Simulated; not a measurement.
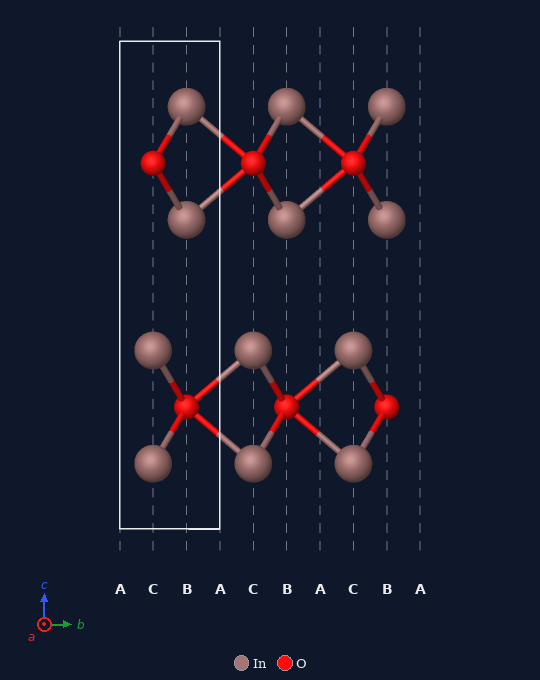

The picture looks along a close-packed row of the hexagonal mesh; c points upwards. The dashed lines mark the three columns A (0, 0), B (1/3, 2/3) and C (2/3, 1/3). The sequence starts with the first layer at or above the cell's origin.

System In₂O (space group P6_3/mmc, No. 194); source of the atomic positions: the end point of a relaxation with DFT PBE, scalar-relativistic, plane waves, PAW; the starting structure was generated, so it need not be a known form of this composition.

### Read off the stacking sequence over one period.

In(C) – O(B) – In(C) – In(B) – O(C) – In(B) (six layers in 13.80 Å).

Heights of the layers:

| layer | atoms (column) | height (Å) | to next (Å) |
| --- | --- | --- | --- |
| 1 | In(C) | 1.85 | 1.60 |
| 2 | O(B) | 3.45 | 1.60 |
| 3 | In(C) | 5.05 | 3.70 |
| 4 | In(B) | 8.75 | 1.60 |
| 5 | O(C) | 10.35 | 1.60 |
| 6 | In(B) | 11.95 | 3.70 |

The PBE cell relaxation behind this (6 atoms in its input) took 6 min on one thread of Arm Neoverse N1, with a peak memory of 0.58 GiB. The host was shared, so the time is rough. The program was a development build.
